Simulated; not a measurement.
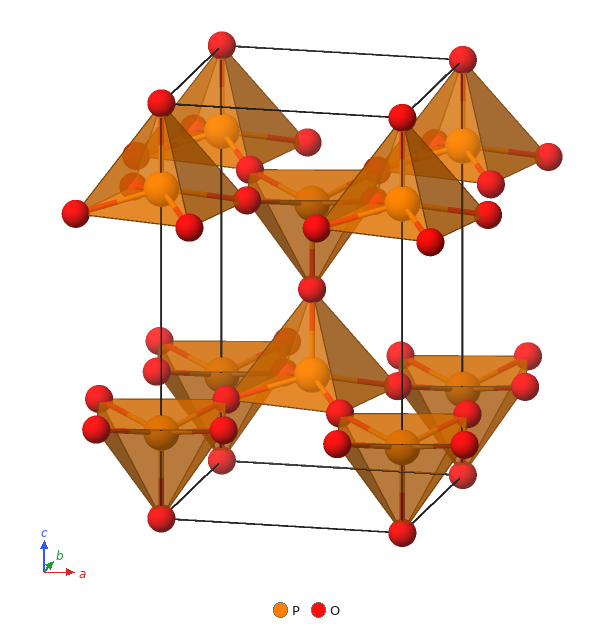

The image is a polyhedral drawing of a crystal, viewed slightly off an axis. The lines enclose the conventional unit cell; boundary atoms appear with their images. Some atoms of the next cells are drawn as well. Cell: a = 4.46 Å, b = 4.46 Å, c = 7.68 Å, α = 90.00°, β = 90.00°, γ = 90.00°.

Origin of the cell: a structure type filled with these elements by a generator (whether the compound takes this form wasn't checked). Earlier steps of the study may have refined or changed the cell and positions. The program was used for an electronic-structure calculation on it.

**Characterise what is shown.**

The stoichiometry is P2O5. The structure has I422 (No. 97) symmetry and a body-centred tetragonal lattice. The cell has 14 atoms, namely 4 P, 10 O. Each P atom is coordinated by five O at about 1.6 to 1.7 Å. Each O atom is coordinated by two P at about 1.6 to 1.7 Å. The bonds build a three-dimensional framework.

Results below were computed with DFT PBE, scalar-relativistic, plane waves, PAW; the settings were 420 eV cutoff, k-points about 0.25 Å⁻¹ apart, Gaussian smearing of 0.02 eV, no spin polarisation.

**Does it come out as a metal, or with a gap?**

A semiconductor at this level, with a gap of 2.61 eV, indirect.

**List the Bader charges.**

P +3.70 e; O -1.57 to -1.46 e.

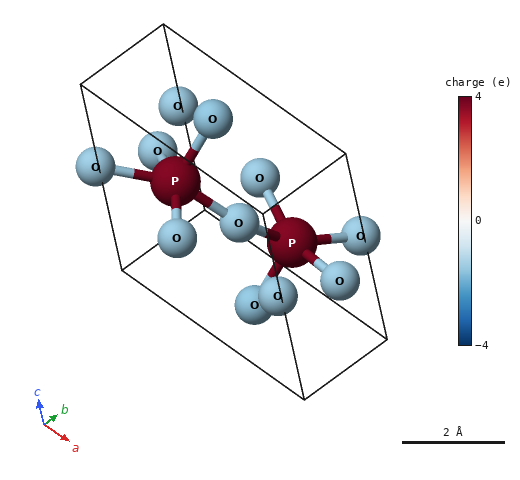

The atoms coloured by those charges. The run's cell of 7 atoms is drawn in a reduced setting, so axes and origin can differ from the first picture.

**Do the forces and the stress vanish for this geometry?**

Yes. All forces vanish to within 0.01 eV/Å. The pressure is 0.0 GPa, close to zero.

The PBE single point behind this (7 atoms in its input) took 2.6 min of wall time on one thread of Arm Neoverse V1, with a peak memory of 0.5 GiB. Launch command: `dft run input.yaml --threads 1 --pin off --max-ram 2560MiB --backend cpu --events-out ev --progress --plain --runs-dir out`. The host was shared with other jobs. The program was a development build.
